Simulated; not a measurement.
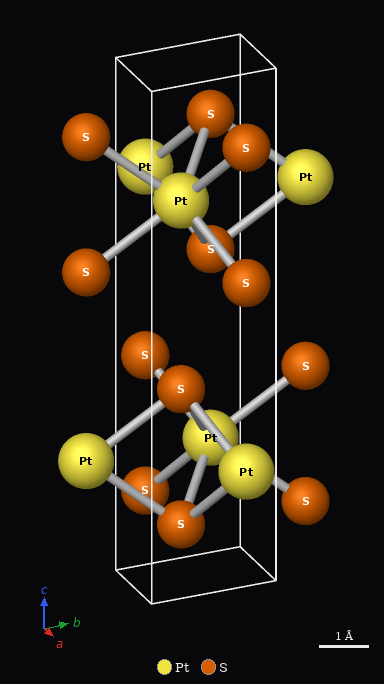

The image is a ball-and-stick drawing of a crystal, viewed slightly off an axis. The frame is the conventional unit cell; atoms at its boundary are shown with their periodic copies. Every bond is drawn to its end, so some atoms lie outside the box.

PtS2, space group P6_3/mmc (No. 194), a = 3.44 Å, b = 3.44 Å, c = 10.71 Å, α = 90.00°, β = 90.00°, γ = 120.00°.

The numbers come from DFT, PBE, plane waves, PAW, using a cutoff energy of 420 eV, a 12×12×4 k-point grid, Fermi-Dirac smearing of 0.02 eV, no spin polarisation.

### Is the electronic structure metallic or gapped?

No gap: in this calculation bands cross the Fermi level.

### What is the pressure at this volume?

The computed pressure is 3.3 GPa (compressed: it would expand).

Provenance: a structure type filled with these elements by a generator (whether the compound takes this form wasn't checked). Earlier steps of the study may have refined or changed the cell and positions. It was run through an electronic-structure code as a DFT input.

Time and hardware: a run of the PBE band structure behind this (6 atoms in its input) took 6.1 s (wall time) on 2 threads of AMD EPYC 7R13 (Zen 3), with a peak memory of 0.73 GiB. The host was shared, and the program was a development build.
